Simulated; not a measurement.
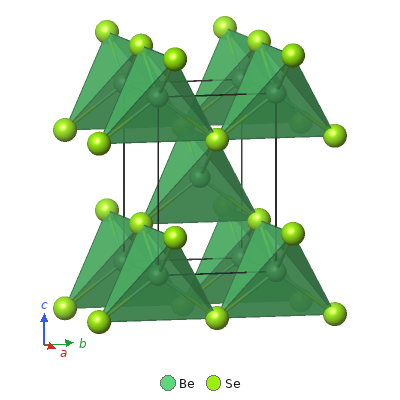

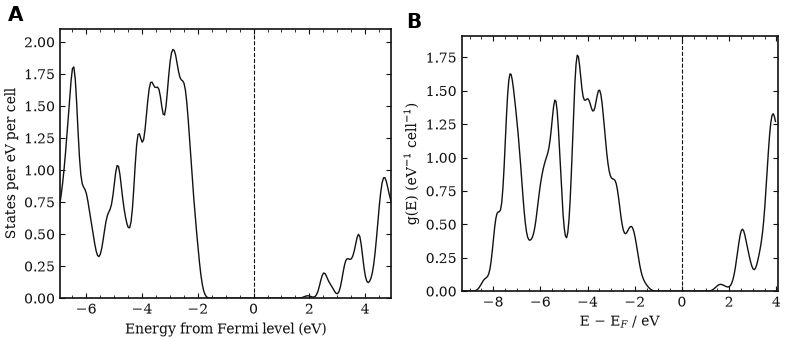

The first picture shows a structure, the second two computed total densities of states of different materials (energies from the Fermi level, put mid-gap where there is a gap; curves built from the levels of the k mesh are broadened by Gaussians of 0.3 to 0.4 eV). The structure was calculated with DFT, HSE06, plane waves, PAW, no spin polarisation.

Question: Which plot belongs to the structure shown?

Answer: B. The structure is BeSe, space group I-4m2, 2 atoms in the cell, zincblende type, biaxial (xy) strain −3.3%, and the calculation gives a gap of 3.2 eV. The other plot: A is AlN, space group R3m (No. 160), 2 atoms in the cell, zincblende type, shear (111) strain +1.5% (r2SCAN, gap 3.9 eV).

Wall times with 2 atoms in the input: r2SCAN single point, 1.8 s; HSE06 single point, 21 s. They ran on 4 threads (processor not recorded). Each time covers all that its run computed. The program was a development build.
